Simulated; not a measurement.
# Band-structure calculation, with input and output: Na$_{2}$Au

The run: band-structure calculation of Na$_{2}$Au (Fm-3m, 3 atoms in the cell). Method and program: DFT, PBE, all-electron LAPW, scalar-relativistic, no spin polarisation.

Figures and captions count atoms from 1; the log counts them from 0 in places.

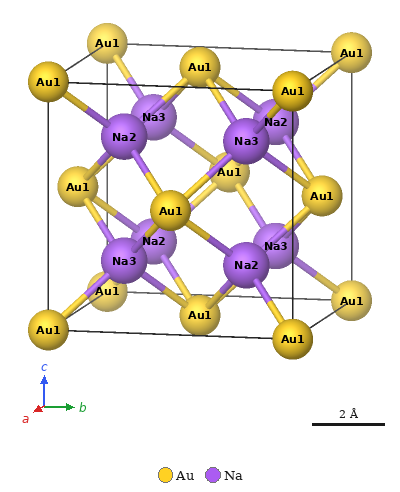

The structure (ball-and-stick view of the cell 4 times as large as that of the calculation, set on its symmetry axes, seen slightly off an axis; atoms are numbered from 1 in the order of the input). Near neighbours in the crystal (not all of them lie inside the picture): Au has 8 Na at 3.05 Å; Na has 4 Au at 3.05 Å.

**Results in brief**

```json
{"quantity": "outcome", "value": "converged"}
{"quantity": "space group (tolerance 0.01 Å)", "value": "Fm-3m (225)"}
{"quantity": "electrons in bands (core shells apart)", "value": "51"}
{"quantity": "free energy", "value": "−526065.6119 eV"}
{"quantity": "Fermi energy", "value": "5.859 eV"}
{"quantity": "pressure", "value": "0.02 GPa"}
{"quantity": "electronic character", "value": "metal"}
{"quantity": "largest force (length of the vector)", "value": "under 0.001 eV/Å"}
{"quantity": "hardware", "value": "1 thread of Arm Neoverse N1, 24 GiB of memory available, shared host"}
{"quantity": "wall time", "value": "54 s"}
{"quantity": "peak memory", "value": "0.38 GiB"}
```

**Remarks**

Spin–orbit coupling is left out, which matters for Au.

**Input file**
```yaml
crystal:
  lattice:
    - [0.0, 3.5245468971, 3.5245468971]
    - [3.5245468971, 0.0, 3.5245468971]
    - [3.5245468971, 3.5245468971, 0.0]
  atoms:
    - { symbol: Au, position: [0.0, 0.0, 0.0] }
    - { symbol: Na, position: [0.25, 0.25, 0.25] }
    - { symbol: Na, position: [0.75, 0.75, 0.75] }
kpoints:
  mp_grid: { grid: [9, 9, 9] }
  band_path:
    path:
      - [0.0, 0.0, 0.0]
      - [0.5, 0.0, 0.5]
      - [0.625, 0.25, 0.625]
      - [0.375, 0.375, 0.75]
      - [0.0, 0.0, 0.0]
      - [0.5, 0.5, 0.5]
      - [0.5, 0.25, 0.75]
      - [0.5, 0.0, 0.5]
    npoints: 14
scf:
  occupations: { method: fermi_dirac, width: 0.05 }
hamiltonian:
  xc: pbe
  pseudopotentials: { kind: all_electron, lapw: { basis_error: 0.0005 } }
output:
  forces: true
  stress: true
  eigenvalues: true
  populations: true
  dos: { projected: true, de: 0.2, e_range: [-14, 8] }
```

Command:
```bash
dft run input.yaml --threads 1 --pin off --max-ram 3072MiB --backend cpu --events-out ev --progress --plain --runs-dir out
```

**What the program printed**
```
Au: projections on atomic orbitals take those of the free atom 1s2 2s2 2p6 3s2 3p6 3d10 4s2 4p6 4d10 4f14 5s2 5p6 5d10 6s1, of charge +0.00 (hamiltonian.pseudopotentials.projection_atoms)
Na: projections on atomic orbitals take those of the free atom 1s2 2s2 2p6 3s1, of charge +0.00 (hamiltonian.pseudopotentials.projection_atoms)
LAPW: plane waves up to 7.043 Å⁻¹, error target 5.0e-4 eV per atom; small_component_spin mean_spin; Na in spheres of 1.380 Å, 9 of its electrons in bands, Dirac shells []; Au in spheres of 1.672 Å, 33 of its electrons in bands, Dirac shells [] (how accurate: hamiltonian.pseudopotentials.lapw.basis_error, Limitations)
Engine: dft, aarch64-unknown-linux-gnu
Pseudopotentials: kind: all_electron
Pseudopotential: Au, LAPW, valence charge 33, lapw/all_electron/scalar/gaussian/Au, Koelling and Harmon's equation, gaussian nucleus
Pseudopotential: Na, LAPW, valence charge 9, lapw/all_electron/scalar/gaussian/Na, Koelling and Harmon's equation, gaussian nucleus
Functional definition: PBE
  parameter kappa = 0.804
  parameter beta = 0.06672455060314922
  exchange = pbe_x(kappa = kappa, mu = beta*pi^2/3)
  correlation = pbe_c(beta = beta)
Crystal: 3 atoms, lattice volume = 87.567 Å³
Basis set: ecut = 188.99546318679384 eV, 531 PW (Γ), exchange–correlation at level 2
Bands: 31, of which v1, the nominal top of the filled ones, is band 26 counted from 1 (25 counted from 0)
Symmetry: 48 space group operations
Space group: Fm-3m (ITA 225), of the structure as read, at distance tolerance 4.4e-5 Å
k-points: 35 of 729
Non-local potential: Au, projectors of the file, none
Non-local potential: Na, projectors of the file, none
Initial density: superposition of atomic densities (chi_scale 0.1, normalization cell, long waves kept (reshape's long-wave potential 0.00 eV rms))
Initial wavefunctions: plane waves of lowest kinetic energy (no species holds an atomic orbital)
Functional: x = pbe(κ = 0.804, μ = 0.2195149727645171), c = pbe(β = 0.06672455060314922)
iter 1 solved again at ethr=1.30e-4 eV; its pass at ethr=1.00e-1 eV (dr2=6.64e-2 eV) is discarded
SCF iter   1: F=—  HF=-526065.707285 eV  |F-HF|=—  |Δ(HF+E_count)|=         —  Δρ=5.90e-3  dr2=6.62e-2  ethr=1.30e-4  ⟨swp⟩=3.1  Hψ=7006  notcnv=0
preconditioner: auto → LDOS  [metal: Δε(μ)=0.036 eV  Ē_g=7.434 eV  σ=0.050 eV  W_gap=0.17  n_scr=14 (ndim 8)  ℏωp=14.3 eV  f_vac=0.175  D(μ)=1.95/eV (n_scr^D=14)  β→1.0]
SCF iter   2: F=—  HF=-526065.976197 eV  |F-HF|=—  |Δ(HF+E_count)|=   2.69e-1  Δρ=5.85e-3  dr2=8.59e-2  ethr=1.30e-4  ⟨swp⟩=3.0  Hψ=3534  notcnv=0  recentre
SCF iter   3: F=—  HF=-526065.612170 eV  |F-HF|=—  |Δ(HF+E_count)|=   3.64e-1  Δρ=3.28e-3  dr2=2.63e-2  ethr=1.30e-4  ⟨swp⟩=3.0  Hψ=3511  notcnv=0
iter 4 solved again at ethr=2.20e-6 eV; its pass at ethr=5.15e-5 eV (dr2=1.12e-3 eV) is discarded
SCF iter   4: F=—  HF=-526065.613743 eV  |F-HF|=—  |Δ(HF+E_count)|=   1.57e-3  Δρ=7.92e-4  dr2=1.12e-3  ethr=2.20e-6  ⟨swp⟩=2.0  Hψ=5352  notcnv=0
SCF iter   5: F=—  HF=-526065.611164 eV  |F-HF|=—  |Δ(HF+E_count)|=         —  Δρ=3.28e-4  dr2=7.56e-5  ethr=2.20e-6  ⟨swp⟩=3.0  Hψ=3140  notcnv=0
the basis was enlarged: its passes take 209.1 KiB over the memory plan, 1 of 1 planned eigensolver slots
SCF iter   6: F=—  HF=-526065.611857 eV  |F-HF|=—  |Δ(HF+E_count)|=   6.94e-4  Δρ=8.33e-5  dr2=1.54e-5  ethr=1.48e-7  ⟨swp⟩=3.0  Hψ=3338  notcnv=0
SCF iter   7: F=—  HF=-526065.611870 eV  |F-HF|=—  |Δ(HF+E_count)|=   1.22e-5  Δρ=1.86e-5  dr2=6.48e-7  ethr=3.02e-8  ⟨swp⟩=3.0  Hψ=3330  notcnv=0
SCF iter   8: F=—  HF=-526065.611871 eV  |F-HF|=—  |Δ(HF+E_count)|=   1.05e-6  Δρ=8.48e-6  dr2=1.32e-7  ethr=1.27e-9  ⟨swp⟩=3.0  Hψ=3199  notcnv=0
SCF iter   9: F=-526065.611871 eV  HF=-526065.611871 eV  |F-HF|=5.94e-9  |Δ(HF+E_count)|=   9.67e-8  Δρ=3.41e-6  dr2=1.65e-8  ethr=2.58e-10  ⟨swp⟩=3.0  Hψ=3202  notcnv=0
SCF 1 converged in 9 iterations: F = -526065.611871 eV  dr2 = 1.65e-8
NSCF: frozen V_eff on 99 k-points
SCF converged after 9 iterations
Free energy (F): -526065.611871 eV
Harris-Foulkes:  -526065.611871 eV  (|F-HF|=5.94e-9)
Internal energy: -526065.595807 eV  (E = F + TS)
E sigma→0 (E₀):  -526065.603839 eV
Entropy (-TS):   -0.016064 eV (-5.355 meV/atom)
Fermi energy:    5.858870 eV
--- Per-component energies (eV) ---
  E_band       = -1890.672810
  E_kinetic    = 598367.940154
  E_xc         = -10696.515485
  E_electrostatic = -1113737.020476  (all electrons and nuclei)
  E_smearing   = -0.016064  (= −TS)
  E_closure    = 0.000000  (closes the sum)
  E_atoms      = -526059.204016  (free atoms, spherical and without spin; not in F)
  Σ components = -526065.611871   (vs F -526065.611871, Δ=0.00e0)
  Basis errors (estimates in eV, not in F): energy 1.8e-4 per atom: plane waves 1.6e-4 (9.1e-5 summed), levels above the bands 1.4e-56, relativity 7.1e-9, radial functions 1.9e-5, core shells 7.1e-8; eigenvalues (radial functions only) 6.5e-6; not estimated: angular momenta, meshes, grids; target (lapw.basis_error) 5.0e-4; muffin-tin radii Na 1.380 Å, Au 1.672 Å
--- Forces (eV/Å), atoms counted from 1 ---
  atom   1  Au    -0.00000000    -0.00000000    -0.00000000
  atom   2  Na    -0.00000000     0.00000000     0.00000000
  atom   3  Na     0.00000000    -0.00000000     0.00000000
  max |Σ_I F_I| component: 3.47e-18 eV/Å
--- Stress (GPa, compression-positive) ---
        0.019428       0.000000      -0.000000
        0.000000       0.019428       0.000000
       -0.000000       0.000000       0.019428
  P = ⅓ Tr σ = 0.0194 GPa (0.194 kbar)
--- Band table (eV; the first three rows and the last of 35) ---
  k-point 0: bands = ["-99.2046", "-72.2777", "-72.2754", "-72.2754", "-72.2754", "-72.2736", "-72.2736", "-72.2736", "-50.6486", "-50.6486", "-50.6486", "-46.5794", "-46.5751", "-18.5163", "-18.5163", "-18.5163", "-18.4881", "-18.4881", "-18.4881", "0.9916", "2.0786", "2.0786", "2.0786", "2.2281", "2.2281", "9.8839", "9.8839", "9.8839", "10.7501", "12.5928", "12.5928"]
  k-point 1: bands = ["-99.2046", "-72.2777", "-72.2754", "-72.2754", "-72.2754", "-72.2736", "-72.2736", "-72.2736", "-50.6487", "-50.6486", "-50.6486", "-46.5793", "-46.5752", "-18.5155", "-18.5154", "-18.5154", "-18.4893", "-18.4890", "-18.4890", "1.0970", "2.0760", "2.0872", "2.0872", "2.2274", "2.2274", "8.7152", "9.7821", "9.7821", "11.3668", "12.7948", "12.7948"]
  k-point 2: bands = ["-99.2046", "-72.2777", "-72.2754", "-72.2754", "-72.2754", "-72.2736", "-72.2736", "-72.2736", "-50.6487", "-50.6486", "-50.6486", "-46.5789", "-46.5756", "-18.5132", "-18.5130", "-18.5130", "-18.4924", "-18.4915", "-18.4915", "1.3884", "2.0879", "2.1041", "2.1041", "2.2309", "2.2309", "7.2305", "9.5609", "9.5609", "11.3984", "12.6326", "12.6326"]
  k-point 34: bands = ["-99.2046", "-72.2777", "-72.2754", "-72.2754", "-72.2754", "-72.2736", "-72.2736", "-72.2736", "-50.6487", "-50.6487", "-50.6487", "-46.5774", "-46.5770", "-18.5226", "-18.5212", "-18.5054", "-18.4997", "-18.4846", "-18.4840", "2.0573", "2.0919", "2.1228", "2.2300", "2.2499", "2.9732", "6.0226", "6.5335", "7.1535", "11.3529", "12.4332", "12.8214"]
--- Löwdin populations: 3 sites ---
  site symbol       q [e]
     0     Au     79.4084
     1     Na     10.7400
     2     Na     10.7400
  spilling = 0.001106 (of n_electrons = 101.000000)
```

**File dos.tsv**
```
# E-E_F[eV]	g_bin_mean(E)[states/eV]	N(E)
# format = dft-dos/2
# fermi_ev = 5.858870
# fermi_mp_grid = 9 9 9
# fermi_mp_shift = 0 0 0
# tetrahedron_fermi_ev = 5.839841
# g_bin_mean(E): the states in a bin one row spacing wide, centred on E, divided by that spacing. States that the method places at a single energy (under output.dos.method: tetrahedron, those of a tetrahedron whose four corners have one energy) are counted whole in the row whose bin holds that energy (on the edge of two bins, in the lower row). The sum of g_bin_mean over a run of rows, times the row spacing, is the number of states from half a spacing under the first of them to half a spacing over the last (a plain sum, not the trapezoid rule).
-14.000000	0.000000e0	3.800000e1
-13.800000	0.000000e0	3.800000e1
-13.600000	0.000000e0	3.800000e1
-13.400000	0.000000e0	3.800000e1
-13.200000	0.000000e0	3.800000e1
-13.000000	0.000000e0	3.800000e1
-12.800000	0.000000e0	3.800000e1
-12.600000	0.000000e0	3.800000e1
-12.400000	0.000000e0	3.800000e1
-12.200000	0.000000e0	3.800000e1
-12.000000	0.000000e0	3.800000e1
-11.800000	0.000000e0	3.800000e1
-11.600000	0.000000e0	3.800000e1
-11.400000	0.000000e0	3.800000e1
-11.200000	0.000000e0	3.800000e1
-11.000000	0.000000e0	3.800000e1
-10.800000	0.000000e0	3.800000e1
-10.600000	0.000000e0	3.800000e1
-10.400000	0.000000e0	3.800000e1
-10.200000	0.000000e0	3.800000e1
-10.000000	0.000000e0	3.800000e1
-9.800000	0.000000e0	3.800000e1
-9.600000	0.000000e0	3.800000e1
-9.400000	0.000000e0	3.800000e1
-9.200000	0.000000e0	3.800000e1
-9.000000	0.000000e0	3.800000e1
-8.800000	0.000000e0	3.800000e1
-8.600000	0.000000e0	3.800000e1
-8.400000	0.000000e0	3.800000e1
-8.200000	0.000000e0	3.800000e1
-8.000000	0.000000e0	3.800000e1
-7.800000	0.000000e0	3.800000e1
-7.600000	0.000000e0	3.800000e1
-7.400000	0.000000e0	3.800000e1
-7.200000	0.000000e0	3.800000e1
-7.000000	0.000000e0	3.800000e1
-6.800000	0.000000e0	3.800000e1
-6.600000	0.000000e0	3.800000e1
-6.400000	0.000000e0	3.800000e1
-6.200000	0.000000e0	3.800000e1
-6.000000	0.000000e0	3.800000e1
-5.800000	0.000000e0	3.800000e1
-5.600000	0.000000e0	3.800000e1
-5.400000	0.000000e0	3.800000e1
-5.200000	0.000000e0	3.800000e1
-5.000000	0.000000e0	3.800000e1
-4.800000	1.081724e-1	3.800213e1
-4.600000	3.430540e-1	3.805059e1
-4.400000	5.399969e-1	3.813852e1
-4.200000	9.339714e-1	3.827387e1
-4.000000	3.285004e0	3.859201e1
-3.800000	2.504339e1	4.040994e1
-3.600000	2.226122e1	4.728525e1
-3.400000	1.812095e0	4.868647e1
-3.200000	2.543734e0	4.908771e1
-3.000000	2.491272e0	4.962058e1
-2.800000	6.380876e-1	5.000000e1
-2.600000	0.000000e0	5.000000e1
-2.400000	0.000000e0	5.000000e1
-2.200000	0.000000e0	5.000000e1
-2.000000	0.000000e0	5.000000e1
-1.800000	0.000000e0	5.000000e1
-1.600000	0.000000e0	5.000000e1
-1.400000	0.000000e0	5.000000e1
-1.200000	0.000000e0	5.000000e1
-1.000000	0.000000e0	5.000000e1
-0.800000	2.766289e-1	5.002282e1
-0.600000	5.576548e-1	5.010274e1
-0.400000	9.368244e-1	5.024268e1
-0.200000	1.920196e0	5.050432e1
0.000000	2.553406e0	5.105282e1
0.200000	9.790588e-1	5.136442e1
0.400000	5.399325e-1	5.150118e1
0.600000	8.299109e-1	5.161095e1
0.800000	1.243826e0	5.184745e1
1.000000	1.062215e0	5.207712e1
1.200000	1.048774e0	5.228163e1
1.400000	1.297264e0	5.251328e1
1.600000	1.588697e0	5.280538e1
1.800000	1.642161e0	5.312706e1
2.000000	1.781295e0	5.347665e1
2.200000	1.767658e0	5.383126e1
2.400000	1.660320e0	5.417308e1
2.600000	1.594011e0	5.449535e1
2.800000	1.588058e0	5.481697e1
3.000000	1.452760e0	5.512273e1
3.200000	1.400485e0	5.540424e1
3.400000	1.116139e0	5.566582e1
3.600000	8.719164e-1	5.585693e1
3.800000	7.701299e-1	5.602157e1
4.000000	4.990335e-1	5.615337e1
4.200000	5.210105e-1	5.624406e1
4.400000	6.645301e-1	5.636353e1
4.600000	8.144761e-1	5.650960e1
4.800000	1.055160e0	5.669297e1
5.000000	1.530711e0	5.694481e1
5.200000	2.146735e0	5.731696e1
5.400000	1.387932e0	5.769786e1
5.600000	1.006890e0	5.791762e1
5.800000	9.291099e-1	5.812075e1
6.000000	7.881343e-1	5.827412e1
6.200000	2.409746e0	5.858061e1
6.400000	3.042569e0	5.916305e1
6.600000	2.752971e0	5.977522e1
6.800000	2.085832e0	6.020634e1
7.000000	1.458009e0	6.057883e1
7.200000	1.412118e0	6.085633e1
7.400000	1.409186e0	6.113856e1
7.600000	1.165991e0	6.140635e1
7.800000	6.564609e-1	6.158610e1
8.000000	4.459895e-1	6.169113e1
```

**File populations.tsv**
```
# site	symbol	l	j	q
# orbitals = lowdin
# n_electrons = 101.000000
# spilling = 0.001106
# projection_atom_Au: 1s2 2s2 2p6 3s2 3p6 3d10 4s2 4p6 4d10 4f14 5s2 5p6 5d10 6s1
# projection_atom_Na: 1s2 2s2 2p6 3s1
0	Au	0_1S	-	2.000000
0	Au	0_2S	-	1.999993
0	Au	0_3S	-	1.999907
0	Au	0_4S	-	1.999108
0	Au	0_5S	-	1.988694
0	Au	0_6S	-	1.493522
0	Au	1_2P	-	6.000000
0	Au	1_3P	-	5.999999
0	Au	1_4P	-	5.999969
0	Au	1_5P	-	5.996966
0	Au	2_3D	-	10.000000
0	Au	2_4D	-	9.999998
0	Au	2_5D	-	9.930198
0	Au	3_4F	-	13.999999
1	Na	0_1S	-	1.999946
1	Na	0_2S	-	1.993938
1	Na	0_3S	-	0.747024
1	Na	1_2P	-	5.999061
2	Na	0_1S	-	1.999946
2	Na	0_2S	-	1.993938
2	Na	0_3S	-	0.747024
2	Na	1_2P	-	5.999061
```

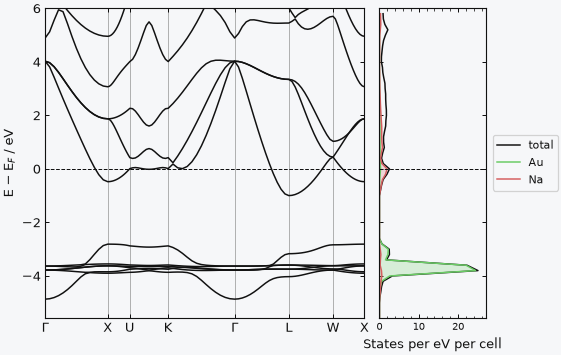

Band structure along Γ–X–U–K–Γ–L–W–X and density of states (projected on atomic shells), with energies from the Fermi level. Bands cross the Fermi level: a metal at this level of theory.
